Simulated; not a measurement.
# AlGaN: a changed input and its effect

System: AlGaN (P4₂/mmc, 6 atoms in the cell).
Method of run 1: DFT PBE, scalar-relativistic, plane waves, PAW, spin-polarised.

The structure was made by a generator, so it may or may not be a known phase. Text and figures count atoms from 1; the logs count them from 0 in places.

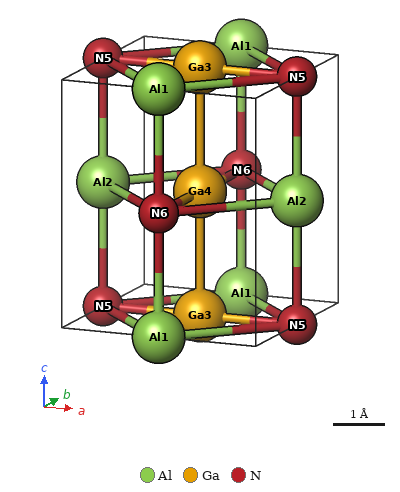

**Figure 1.** The input geometry (ball-and-stick view of the cell of the calculation, seen slightly off an axis; atoms are numbered from 1 in the order of the input). An atom can appear more than once, as a periodic image.

**Input file, run 1**
```yaml
crystal:
  lattice:
    - [4.16369443, 0.0, 0.0]
    - [0.0, 4.16369443, 0.0]
    - [0.0, 0.0, 5.03071674]
  atoms:
    - { symbol: Al, position: [0.5, 0.0, 0.0] }
    - { symbol: Al, position: [0.0, 0.5, 0.5] }
    - { symbol: Ga, position: [0.5, 0.5, 0.0] }
    - { symbol: Ga, position: [0.5, 0.5, 0.5] }
    - { symbol: "N", position: [0.0, 0.5, 0.0], spin: 1.0 }
    - { symbol: "N", position: [0.5, 0.0, 0.5], spin: 1.0 }
basis:
  ecutwfc: 420
kpoints:
  mp_grid: { grid: [4, 4, 4] }
hamiltonian:
  xc: pbe
scf:
  occupations: { method: gaussian, width: 0.1 }
  lower_state_search: "off"
output:
  forces: true
  stress: true
  eigenvalues: true
  populations: true
magnetization:
  spin_polarized: true
```

Command:
```bash
dft run input.yaml --threads 1 --pin off --max-ram 2560MiB --backend cpu --events-out ev --progress --plain --runs-dir out
```

Hardware: 1 thread of Intel Xeon @ 2.50GHz (Skylake/Cascade Lake), 189 GiB of memory available, shared host.

**Output, shortened to warnings, some set-up lines, iterations and results (run 1)**
```
WARN: the starting moments were not kept: the SCF closed with an absolute magnetisation of 4.7e-6 μB, where they sum to 2 μB in size (2 sites). That is at most 0.1 of that sum. Measured as dr2_m measures the in/out step, that magnetisation stands 4.2e-12 eV from none, at or under the dr2_threshold of 1.0e-7 eV: it is no larger than a step whose dr2_m would equal this threshold. The system may …
Basis set: ecut = 420 eV, 1689 PW (Γ), exchange–correlation on 60×60×72 points (8 copies of the dense FFT grid, shifted against one another)
Symmetry: 16 space group operations
k-points: 18 of 64
Initial density: superposition of atomic densities (chi_scale 0.1, normalization cell, long waves kept (reshape's long-wave potential 0.03 eV rms))
[...]
SCF iter   1: F=—  HF=-9400.157483 eV  |F-HF|=—  |Δ(HF+E_count)|=         —  Δρ=3.00e-2 (↑3.00e-2 ↓2.99e-2)  dr2=2.51e0  dr2_m=2.87e-1  M=0.856 μB ∫|m|=1.031 μB  β_m=0.30  …
SCF iter   2: F=—  HF=-9400.001585 eV  |F-HF|=—  |Δ(HF+E_count)|=   1.56e-1  Δρ=2.39e-2 (↑2.34e-2 ↓2.39e-2)  dr2=1.64e0  dr2_m=1.98e-1  M=0.730 μB ∫|m|=0.901 μB  β_m=0.30  …
SCF iter   3: F=—  HF=-9399.580308 eV  |F-HF|=—  |Δ(HF+E_count)|=   4.21e-1  Δρ=1.42e-2 (↑1.42e-2 ↓1.39e-2)  dr2=1.20e-1  dr2_m=1.36e-1  M=0.623 μB ∫|m|=0.792 μB  β_m=0.30  …
SCF iter   4: F=—  HF=-9399.593564 eV  |F-HF|=—  |Δ(HF+E_count)|=   1.33e-2  Δρ=1.13e-2 (↑1.13e-2 ↓1.12e-2)  dr2=5.30e-2  dr2_m=9.08e-2  M=0.562 μB ∫|m|=0.714 μB  β_m=0.30  …
SCF iter   5: F=—  HF=-9399.624459 eV  |F-HF|=—  |Δ(HF+E_count)|=   3.09e-2  Δρ=9.28e-3 (↑8.62e-3 ↓9.28e-3)  dr2=1.63e-2  dr2_m=6.08e-2  M=0.523 μB ∫|m|=0.652 μB  β_m=0.30  …
[... 9 lines ...]
SCF iter  15: F=—  HF=-9399.700473 eV  |F-HF|=—  |Δ(HF+E_count)|=   1.26e-6  Δρ=1.60e-5 (↑1.60e-5 ↓1.49e-5)  dr2=1.84e-7  dr2_m=1.15e-7  M=0.000 μB ∫|m|=0.001 μB  β_m=0.79  …
SCF iter  16: F=-9399.700473 eV  HF=-9399.700473 eV  |F-HF|=1.75e-8  |Δ(HF+E_count)|=   7.09e-8  Δρ=6.14e-6 (↑5.96e-6 ↓6.14e-6)  dr2=2.31e-9  dr2_m=2.86e-8  M=-0.000 μB …
SCF iter  17: F=-9399.700473 eV  HF=-9399.700473 eV  |F-HF|=1.18e-9  |Δ(HF+E_count)|=   4.16e-8  Δρ=1.41e-6 (↑1.31e-6 ↓1.41e-6)  dr2=2.36e-10  dr2_m=1.42e-9  M=-0.000 μB …
SCF iter  18: F=-9399.700473 eV  HF=-9399.700473 eV  |F-HF|=1.64e-11  |Δ(HF+E_count)|=   2.31e-9  Δρ=1.47e-7 (↑9.93e-8 ↓1.47e-7)  dr2=1.10e-11  dr2_m=7.34e-12  M=-0.000 μB …
SCF 1 converged in 18 iterations: F = -9399.700473 eV  dr2 = 1.10e-11
SCF converged after 18 iterations
Magnetization: -0.0000 μB (21.0000 up, 21.0000 down)
Absolute magnetization: 0.0000 μB (∫|ρ↑−ρ↓|, with the PAW one-centre terms)
Spin contamination: 0.0000 ħ² per cell (⟨S²⟩ above its minimum at these occupations)
Per-site moments (μB) at R_I (Å): [(4.935108710295196e-9, 0.8587619761874998), (4.93510896239192e-9, 0.8587619761874998), (-6.564406965132662e-8, 0.8587619761874998), (-6.564406962469215e-8, 0.8587619761874998), (-8.336776471600534e-7, 0.8587619761874998), (-8.336776473934492e-7, …
Free energy (F): -9399.700473 eV
Harris-Foulkes:  -9399.700473 eV  (|F-HF|=1.64e-11)
Internal energy: -9399.685552 eV  (E = F + TS)
E sigma→0 (E₀):  -9399.693012 eV
Entropy (-TS):   -0.014921 eV (-2.487 meV/atom)
Fermi energy:    8.070795 eV
--- Per-component energies (eV) ---
  E_band       = -88.141845
  E_kinetic    = 534.331922
  E_local      = -5089.453797  (includes V_loc(G=0)·N_el)
  E_nonlocal   = 960.669707
  E_hartree    = 2341.421195
  E_xc         = -341.172341
  E_vxc        = -330.351461  (∫ρ·V_xc dr)
  E_paw        = -5154.139310  (= ΣΔE_a)
  E_vpaw       = -846.180455  (= ΣTr[D̂ρ^β])
  E_aug_tail   = -0.000094  (compensation charges beyond the density's cutoff)
  E_ewald      = -2651.342835
  E_smearing   = -0.014921  (= −TS)
  E_closure    = -0.000000  (closes the sum)
  Σ components = -9399.700473   (vs F -9399.700473, Δ=0.00e0)
--- Forces (eV/Å), atoms counted from 1 ---
  atom   1  Al    -0.00000000     0.00000000     0.00000000
  atom   2  Al     0.00000000    -0.00000000     0.00000000
  atom   3  Ga     0.00000000     0.00000000     0.00000000
  atom   4  Ga     0.00000000    -0.00000000     0.00000000
  atom   5  N      0.00000000     0.00000000     0.00000000
  atom   6  N     -0.00000000     0.00000000     0.00000000
  max |Σ_I F_I| component: 5.66e-29 eV/Å
--- Stress (GPa, compression-positive) ---
       38.386510       0.000000       0.000000
        0.000000      38.386510       0.000000
        0.000000       0.000000      -1.946556
  P = ⅓ Tr σ = 24.9422 GPa (249.422 kbar)
--- Löwdin populations: 6 sites ---
  site symbol       q [e]    m [muB]
     0     Al      2.1629     0.0000
     1     Al      2.1629     0.0000
     2     Ga     13.1050    -0.0000
     3     Ga     13.1050    -0.0000
     4      N      5.6184    -0.0000
     5      N      5.6184    -0.0000
  spilling = 0.005413 (of n_electrons = 42.000000)
```

For run 2 the input was changed thus:
```diff
-    - { symbol: "N", position: [0.0, 0.5, 0.0], spin: 1.0 }
-    - { symbol: "N", position: [0.5, 0.0, 0.5], spin: 1.0 }
+    - { symbol: "N", position: [0.0, 0.5, 0.0] }
+    - { symbol: "N", position: [0.5, 0.0, 0.5] }
-  populations: true
-magnetization:
-  spin_polarized: true
```

What does this change do to the results?

The energy is the same within 0.01 meV per atom. The SCF takes 8 iterations against 18. On the same kind of shared host run 2 took about 0.31 times as long. The two runs start from different initial densities, which also moves the count.

**Output, shortened to warnings, some set-up lines, iterations and results (run 2)**
```
Basis set: ecut = 420 eV, 1689 PW (Γ), exchange–correlation on 60×60×72 points (8 copies of the dense FFT grid, shifted against one another)
Symmetry: 16 space group operations
k-points: 18 of 64
Initial density: superposition of atomic densities (neutral atoms: chi_scale 0, normalization atom), corrected by the library's trained network
[...]
SCF iter   1: F=—  HF=-9399.705040 eV  |F-HF|=—  |Δ(HF+E_count)|=         —  Δρ=6.56e-3  dr2=2.67e-2  ethr=1.77e-3  ⟨swp⟩=6.9  Hψ=2196  notcnv=0
SCF iter   2: F=—  HF=-9399.702005 eV  |F-HF|=—  |Δ(HF+E_count)|=   3.04e-3  Δρ=3.38e-3  dr2=7.96e-3  ethr=6.36e-5  ⟨swp⟩=1.2  Hψ=633  notcnv=0
SCF iter   3: F=—  HF=-9399.700944 eV  |F-HF|=—  |Δ(HF+E_count)|=   1.06e-3  Δρ=9.65e-4  dr2=6.97e-4  ethr=1.90e-5  ⟨swp⟩=2.2  Hψ=786  notcnv=0
SCF iter   4: F=—  HF=-9399.700551 eV  |F-HF|=—  |Δ(HF+E_count)|=   3.93e-4  Δρ=3.74e-4  dr2=8.71e-5  ethr=1.66e-6  ⟨swp⟩=2.0  Hψ=821  notcnv=0
SCF iter   5: F=—  HF=-9399.700465 eV  |F-HF|=—  |Δ(HF+E_count)|=   8.64e-5  Δρ=8.86e-5  dr2=8.70e-6  ethr=2.07e-7  ⟨swp⟩=2.0  Hψ=817  notcnv=0
SCF iter   6: F=—  HF=-9399.700471 eV  |F-HF|=—  |Δ(HF+E_count)|=   6.68e-6  Δρ=2.81e-5  dr2=1.36e-6  ethr=2.07e-8  ⟨swp⟩=2.0  Hψ=807  notcnv=0
SCF iter   7: F=—  HF=-9399.700472 eV  |F-HF|=—  |Δ(HF+E_count)|=   1.12e-6  Δρ=1.06e-5  dr2=2.66e-7  ethr=3.25e-9  ⟨swp⟩=2.0  Hψ=589  notcnv=0
SCF iter   8: F=-9399.700473 eV  HF=-9399.700473 eV  |F-HF|=6.02e-9  |Δ(HF+E_count)|=   1.39e-7  Δρ=3.11e-6  dr2=1.60e-8  ethr=2.38e-10  ⟨swp⟩=7.9  Hψ=2030  notcnv=0
SCF 1 converged in 8 iterations: F = -9399.700473 eV  dr2 = 1.60e-8
SCF converged after 8 iterations
Free energy (F): -9399.700473 eV
Harris-Foulkes:  -9399.700473 eV  (|F-HF|=6.02e-9)
Internal energy: -9399.685553 eV  (E = F + TS)
E sigma→0 (E₀):  -9399.693013 eV
Entropy (-TS):   -0.014920 eV (-2.487 meV/atom)
Fermi energy:    8.070764 eV
--- Per-component energies (eV) ---
  E_band       = -88.144251
  E_kinetic    = 534.332283
  E_local      = -5089.456656  (includes V_loc(G=0)·N_el)
  E_nonlocal   = 960.669611
  E_hartree    = 2341.423801
  E_xc         = -341.172542
  E_vxc        = -330.351710  (∫ρ·V_xc dr)
  E_paw        = -5154.139121  (= ΣΔE_a)
  E_vpaw       = -846.177842  (= ΣTr[D̂ρ^β])
  E_aug_tail   = -0.000094  (compensation charges beyond the density's cutoff)
  E_ewald      = -2651.342835
  E_smearing   = -0.014920  (= −TS)
  E_closure    = 0.000000  (closes the sum)
  Σ components = -9399.700473   (vs F -9399.700473, Δ=0.00e0)
--- Forces (eV/Å), atoms counted from 1 ---
  atom   1  Al    -0.00000000    -0.00000000     0.00000000
  atom   2  Al     0.00000000     0.00000000     0.00000000
  atom   3  Ga     0.00000000    -0.00000000     0.00000000
  atom   4  Ga     0.00000000     0.00000000     0.00000000
  atom   5  N      0.00000000     0.00000000     0.00000000
  atom   6  N      0.00000000     0.00000000     0.00000000
  max |Σ_I F_I| component: 1.81e-29 eV/Å
--- Stress (GPa, compression-positive) ---
       38.386550       0.000000       0.000000
        0.000000      38.386550       0.000000
        0.000000       0.000000      -1.946676
  P = ⅓ Tr σ = 24.9421 GPa (249.421 kbar)
```

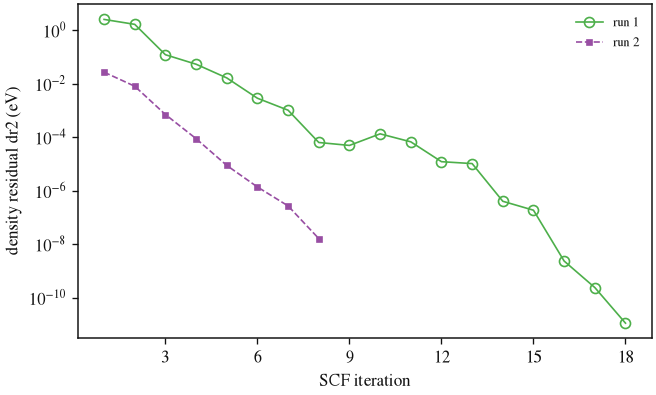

**Figure 2.** Convergence of the two runs: density residual dr2 against the SCF iteration. Run 1 takes 18 iterations in all, and run 2 takes 8.

**The two runs side by side**

| quantity | run 1 | run 2 |
| --- | --- | --- |
| outcome | converged | converged |
| free energy per atom (eV) | −1566.6167 | −1566.6167 |
| energy per atom, smearing taken to zero (eV) | −1566.6155 | −1566.6155 |
| gap on the mesh (eV) | 0.00 | 0.00 |
| net moment of the cell (μB) | 0.00 | – |
| absolute moment of the cell (μB) | 0.00 | – |
| pressure (GPa) | 24.94 | 24.94 |
| largest force (eV/Å) | 0.000 | 0.000 |
| SCF iterations | 18 | 8 |
| irreducible k-points | 18 | 18 |
| plane waves at Γ | 1689 | 1689 |
| wall time (shared host) | 24 s | 7.2 s |

For run 1: Warnings: starting moments were lost or changed.
